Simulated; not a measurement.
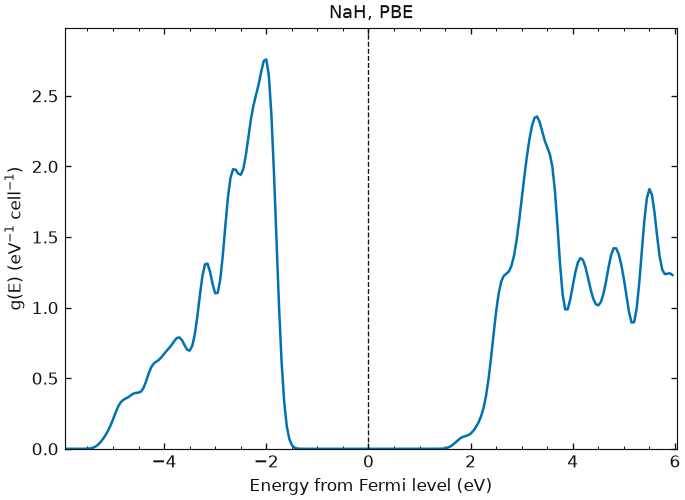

Density of states. Energies are counted from the Fermi level. The curve is built from the levels of the k mesh with Gaussians 0.3 eV wide, which also blur the band edges.

Structure: NaH, space group P6_3/mmc (No. 194), 4 atoms in the cell, NiAs type, epitaxial (xy) strain +3.6%.

Method: DFT, PBE, plane waves, PAW, no spin polarisation, 12×12×4 k mesh.

**Metal or insulator, going by the density of states?**

There is a gap; over the k points computed it is 3.50 eV (indirect; the smallest direct gap is 4.35 eV).

**Where is the tallest peak of the filled states in the window?**

Within the window shown, the tallest peak of the filled states lies 0.2 eV under the valence-band top, at about 2.8 states per eV and cell.

**How wide is the upper valence band?**

The upper group of valence states starts about 3.4 eV under the valence-band top (which lies at −1.8 eV on this axis), with a gap beneath it; it holds about 4 electrons a cell.

Run time: the PBE single point behind this (4 atoms in its input) took 1.5 s on 4 threads of Arm Neoverse N1. Command: `dft run input.yaml --threads 4 --pin off --max-ram 3686MiB --backend cpu --events-out ev --progress --plain --runs-dir out`. The host was shared, so the time is rough. The program was a development build.
